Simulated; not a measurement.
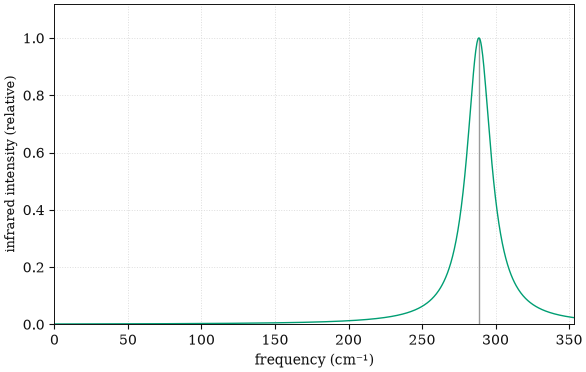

Calculation: infrared-active and silent optical phonons at the zone centre of an insulator with atoms at rest in the given cell, intensity summed over the level, zero macroscopic field, imaginary frequencies are negative; PAW. Level: LDA, no spin polarisation.

wave cutoff 420 eV; k mesh 10×10×10; occupations fixed; pressure 0 GPa.

Starting cell:
```yaml
crystal:
  lattice:
    - [0.00000, 2.25400, 2.25400]
    - [2.25400, 0.00000, 2.25400]
    - [2.25400, 2.25400, 0.00000]
  atoms:
    - { symbol: Si, position: [0.00000, 0.00000, 0.00000] }
    - { symbol: O, position: [0.25000, 0.25000, 0.25000] }
    - { symbol: O, position: [0.75000, 0.75000, 0.75000] }
```

Caption: Infrared spectrum of the zone-centre phonons for SiO₂, space group Fm-3m (No. 225) (cell built by us, not taken from a database). Lines are broadened by Lorentzians of 20 cm⁻¹ full width; the spectrum is scaled to its strongest line. These are zero-field (TO) frequencies; inactive modes don't show.

The strongest infrared line is at 288.7 cm⁻¹, the only infrared-active level.

Run time: the LDA phonon run behind this took 1.7 min on one thread (processor not recorded). The command was `dft run input.yaml --threads 1 --pin off --max-ram 1228MiB --backend cpu --events-out ev --progress --plain --runs-dir out`. The program was a development build.
